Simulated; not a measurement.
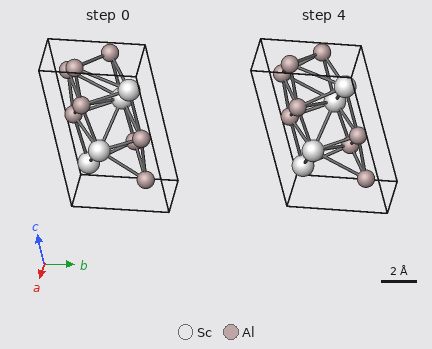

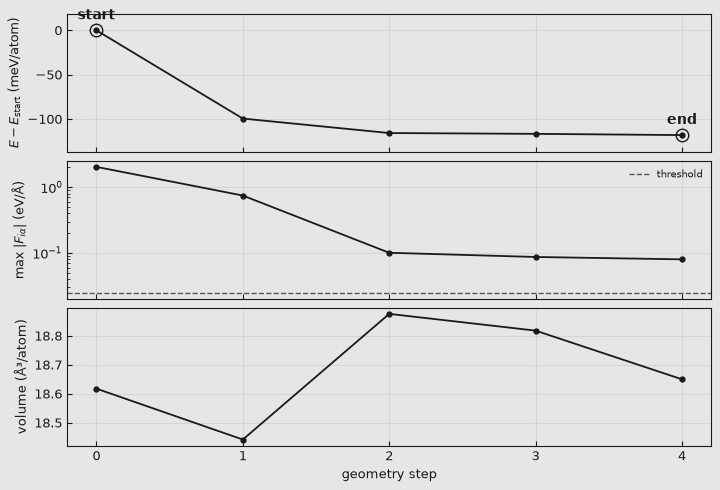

First and last geometry of a relaxation of solid ScAl₂ (a generated structure, set up in P1) (coarse preliminary run), with the history of the run. Style: ball-and-stick. Shown: the cell of the calculation, from a free direction.

Method: DFT PBE, scalar-relativistic, plane waves, PAW. Settings: plane-wave cutoff 420 eV; k-point mesh 6 × 4 × 4; occupations gaussian; smearing width 0.2 eV; no spin polarisation; cell and atoms relaxed; force threshold 0.025 eV/Å; at most 60 steps.

### Did the run converge, and what did it change?

The run was cut off at its time limit before the relaxation converged, so the last structure is only a point on the way. The energy falls by 118 meV per atom in 4 geometry steps. The largest force component goes from 2 to 0.08 eV/Å. Pressure: 2.66 GPa at the start and 0.25 GPa at the end. The largest move relative to the cell is that of an Al atom, 0.28 Å along [−1 3 3]. Largest moves by element: Al 0.28 Å, Sc 0.26 Å. The volume changes by +0.2 %, with a 4.506 → 4.414 Å (−2.0 %), b 5.735 → 5.910 Å (+3.0 %), c 8.864 → 8.874 Å (+0.1 %), α 102.7° → 104.8°, β 89.3° → 90.0°, γ 88.5° → 90.0°. Among the contacts that change: Sc–Sc 3.783 → 3.300 Å, Sc–Sc 2.722 → 3.125 Å, Al–Al 2.504 → 2.872 Å, Al–Sc 3.123 → 3.482 Å. Within 0.06 Å the space group is P1 at the start and Cmcm at the end; at a tighter tolerance it can be lower.

| step | E − E(0), meV/atom | largest force component, eV/Å | pressure, GPa | volume, Å³/atom |
| --- | --- | --- | --- | --- |
| 0 | 0.00 | 2.0407 | 2.66 | 18.618 |
| 1 | -99.44 | 0.7478 | 1.67 | 18.442 |
| 2 | -115.74 | 0.1007 | -0.59 | 18.876 |
| 3 | -116.67 | 0.0869 | -0.28 | 18.818 |
| 4 | -118.05 | 0.0800 | 0.25 | 18.650 |

The PBE cell relaxation behind this (12 atoms in its input) was stopped at its time limit after 9.3 min of wall time on one thread of Intel Xeon at 2.5 GHz (Skylake/Cascade Lake), with a peak memory of 0.7 GiB. The command was `dft run input.yaml --threads 1 --pin off --max-ram 2560MiB --backend cpu --events-out ev --progress --plain --runs-dir out`. The host was shared with other jobs. The program was a development build.
